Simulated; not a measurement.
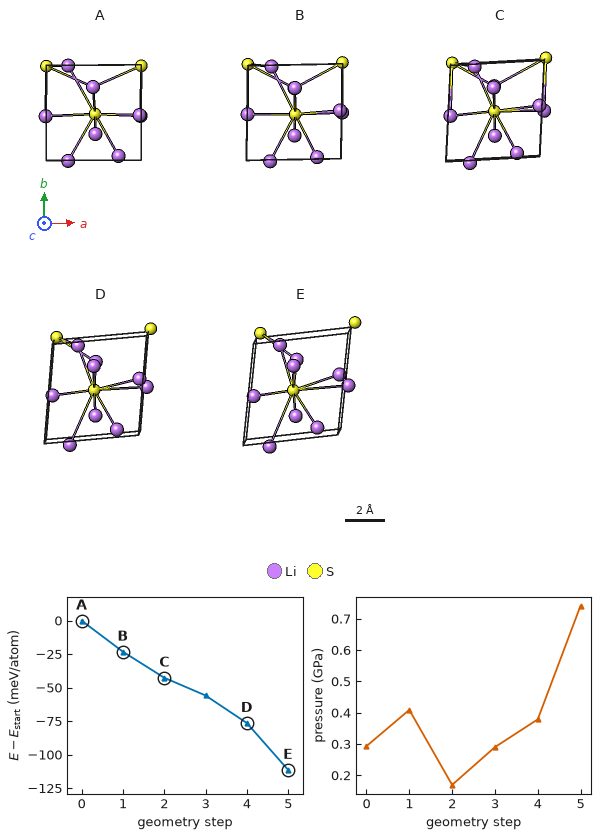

Frames of a relaxation of solid Li3S (built on the A15_223 type) (coarse preliminary run), marked on the history of the run. The picture is a ball-and-stick view of the cell of the calculation, seen along the c axis.

Case: A15 type (Pm-3n, No. 223); cell x1, atoms moved at random (sigma 0.1 Å) and cell strained at random (1.5 %), then relaxed without symmetry.

Method: DFT PBE, scalar-relativistic, plane waves, PAW. Set-up: plane-wave cutoff 420 eV; k-point mesh 6 × 6 × 6; occupations gaussian; smearing width 0.1 eV; no spin polarisation; cell and atoms relaxed; force threshold 0.015 eV/Å; at most 120 steps.

Q: What happens along the run?

A: The run was cut off at its time limit before the relaxation converged, so the last structure is only a point on the way. The largest move relative to the cell is that of a Li atom, 0.58 Å along [−1 3 0]. Largest moves by element: Li 0.58 Å, S 0.38 Å. The drawn cell changes as follows: a 4.940 → 4.963 Å (+0.5 %), b 4.958 → 5.330 Å (+7.5 %), c 4.930 → 4.838 Å (−1.9 %), α 90.9° → 98.2°, β 91.0° → 95.2°, γ 89.8° → 77.5°; the volume changes by +2.3 %. Near-neighbour distances that change, for instance: Li–S 2.747 → 3.623 Å, Li–S 3.041 → 3.867 Å, Li–S 2.827 → 3.653 Å, Li–S 2.955 → 2.411 Å. Near contacts open: Li–S (2.75 → 3.62 Å). Bond angles that change, for instance: Li–S–Li 117.9° → 89.7°, S–Li–S 100.9° → 127.5°, Li–S–Li 175.2° → 158.1°. The space group stays P1 (No. 1). The energy falls by 111 meV per atom in 5 geometry steps. Largest force component: 0.58 eV/Å at the start, 0.29 eV/Å at the end. The pressure goes from 0.29 to 0.74 GPa. From step 0 to 1: a Li atom moves most (0.19 Å), volume −2.1 %, energy −23.2 meV per atom. From step 1 to 2: a Li atom moves most (0.15 Å), volume +1.6 %, energy −19.4 meV per atom. From step 2 to 4: a Li atom moves most (0.17 Å), volume +1.8 %, energy −33.8 meV per atom. From step 4 to 5: S atoms move most (0.13 Å), volume +1.0 %, energy −35.0 meV per atom.

```csv
step,"E − E(0), meV/atom","largest force component, eV/Å","pressure, GPa","volume, Å³/atom"
0,0.00,0.5783,0.29,15.091
1,-23.19,0.2202,0.41,14.779
2,-42.58,0.1199,0.17,15.009
3,-55.80,0.1345,0.29,15.112
4,-76.38,0.2060,0.38,15.279
5,-111.34,0.2920,0.74,15.435
```

The PBE cell relaxation behind this (8 atoms in its input) was stopped at its time limit after 3.8 min of wall time on one thread of Arm Neoverse V2, with a peak memory of 0.52 GiB. Launch command: `dft run input.yaml --threads 1 --pin off --max-ram 2560MiB --backend cpu --events-out ev --progress --plain --runs-dir out`. The host was shared with other jobs. The program was a development build.
